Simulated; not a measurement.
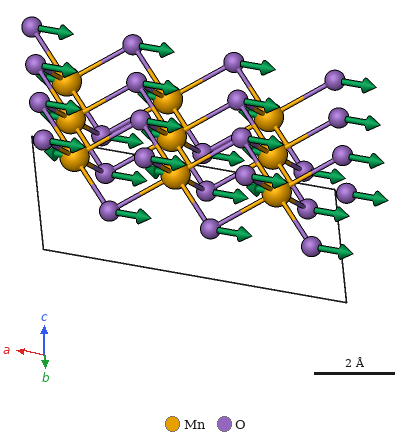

The lowest optical mode of a free-standing layer of MnO2 (a generated structure), space group P-3m1 (No. 164), at the zone centre. The green arrows are the displacements of the atoms (eigenvector over the root of the mass), of arbitrary overall length and sign. Style: ball-and-stick. Shown: the 3 × 3 repeat of the cell, outlined in the plane, without the vacuum, from a free direction.

All numbers below come from DFT PBE, scalar-relativistic, plane waves, PAW. Settings: plane-wave cutoff 420 eV; k-point mesh 12 × 12 × 1; occupations gaussian; smearing width 0.02 eV; collinear spin.

Frequencies are those without the non-analytic (LO–TO) term.

Is the structure stable against all modes at this point?

Yes: this softest mode has a real frequency, and so have all others here. That speaks for this wave vector alone: the rest of the zone isn't judged here. This is the E_u mode (doubly degenerate; one member of the set is drawn) at 404 cm⁻¹, the lowest optical level, infrared-active by symmetry. The O sublattice moves against the Mn sublattice, along a of the drawn cell; it stretches short Mn–O bonds (1.92 Å); the kinetic energy is shared as O 63 %, Mn 37 %.

Cost: the PBE phonon run behind this needed 3.8 min on one thread of AMD EPYC 9R45 (Zen 5), with a peak memory of 1.7 GiB. The command was `dft run input.yaml --threads 1 --pin off --max-ram 2560MiB --backend cpu --events-out ev --progress --plain --runs-dir out`. The host was shared with other jobs. The program was a development build.
